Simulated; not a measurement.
Ac₂O₃ (space group P-3m1, No. 164): coordinates from a relaxation at fixed volume with DFT PBE, spin-orbit coupling, plane waves, PAW.

```xyz
5
Lattice="4.1295 0.0000 0.0000 -2.0647 3.5762 0.0000 0.0000 0.0000 6.5292" Properties=species:S:1:pos:R:3 pbc="T T T"
Ac    0.0000    2.3842    1.6309
Ac    2.0647    1.1921    4.8983
O     0.0000    0.0000    0.0000
O     0.0000    2.3842    4.1921
O     2.0647    1.1921    2.3371
```

Bonds are taken as Ac–O below 3.2 Å; no other contact counts. Simplification: prune 0- and 1-connected atoms, fold 2-connected ones into links.

Derive the underlying net.

The result is a trinodal (4,6,7)-connected, three-periodic net: O(2d) is a 4-connected node; O(1a) is a 6-connected node; Ac is a 7-connected node, in the ratio 2:1:2. It is a single net, without interpenetration.

```csv
node,links,point symbol,coordination sequence
O(2d),4,4⁶,4 18 31 83
O(1a),6,4¹²·6³,6 24 30 74
Ac,7,4¹²·6⁹,7 15 46 53
```

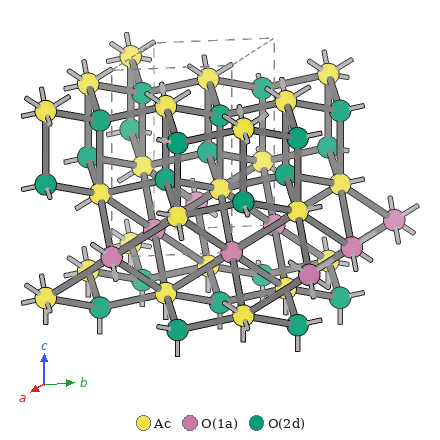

Nodes are coloured by topological kind. Short stubs are edges that leave the cut-out.

Run time: the PBE fixed-volume relaxation with spin-orbit coupling behind this (5 atoms in its input) took 2.3 min of wall time on 8 threads (processor not recorded). The program was a development build.
